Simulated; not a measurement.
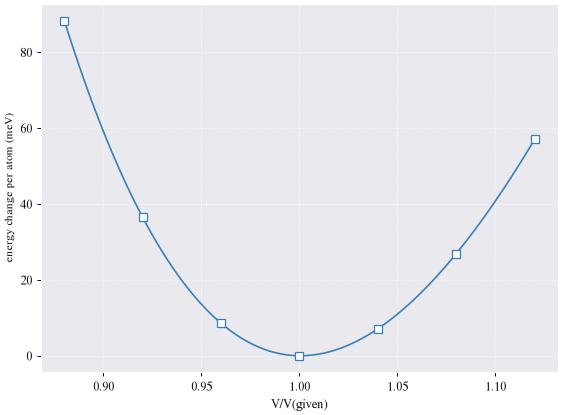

The plot gives the computed energy change per atom against V/V(given).

How it was computed, with an electronic-structure code: plane-wave DFT, scalar-relativistic PAW made under PBE with cores redone for the functional, no dispersion; the given relaxed cell is scaled uniformly, energy at zero smearing counts from the unscaled cell, pressure at the given Fermi-Dirac smearing is positive in compression. Level: r2SCAN, no spin polarisation.

For which of these solids was it computed?
A. As, Cmce (No. 64), 24.6 Å³/atom
B. Au, P6/mmm (No. 191), 17.9 Å³/atom
C. Cs, Fm-3m (No. 225), 123.6 Å³/atom

Answer. A, As: energy change per atom from 0.00 meV to 88.35 meV, V0 24.63 Å³/atom, B0 63.3 GPa. The others give: Cs, energy change per atom from 0.00 meV to 14.30 meV, V0 124.9 Å³/atom, B0 1.82 GPa; Au, energy change per atom from 0 meV to 157 meV, V0 17.92 Å³/atom, B0 146 GPa.

For As, limits of the calculation: bonds stretch with the cell, so the curve is stiffer than the relaxed crystal.

Run times: 21 timed runs behind this (r2SCAN equation of state) took 9.5 to 97 s of wall time each (median 27 s), on one thread of Intel Xeon Platinum 8259CL (Skylake/Cascade Lake). The hosts were shared, and the program was a development build.
